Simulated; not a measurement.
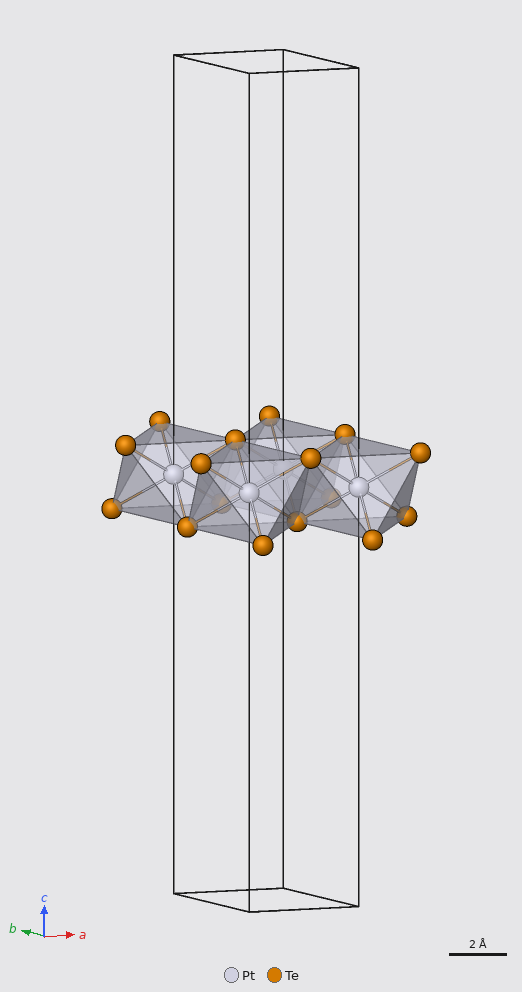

The crystal in a polyhedral representation, seen from the side at a slight tilt. One simulation cell is framed, with atoms on its boundary repeated. A few atoms beyond the faces are included.

Te2Pt, a = 3.98 Å, b = 3.95 Å, c = 30.53 Å, α = 90.00°, β = 90.00°, γ = 120.25°.

Level of theory and settings: DFT, PBE, plane waves, PAW, E_cut = 420 eV, k-grid 12×12×1, Fermi-Dirac smearing of 0.02 eV, no spin polarisation.

Question: Is it conducting or gapped at this level?

Answer: A semiconductor at this level, with a gap of 0.60 eV, indirect; the smallest direct gap is 1.16 eV.

Provenance: a structure type filled with these elements by a generator (whether the compound takes this form wasn't checked). The cell was then strained or its atoms displaced on purpose. It was run through an electronic-structure code as a DFT input.

The PBE single point behind this (3 atoms in its input) needed 13 s on 4 threads of Arm Neoverse V1, with a peak memory of 0.93 GiB. The host was shared with other jobs. The program was a development build.
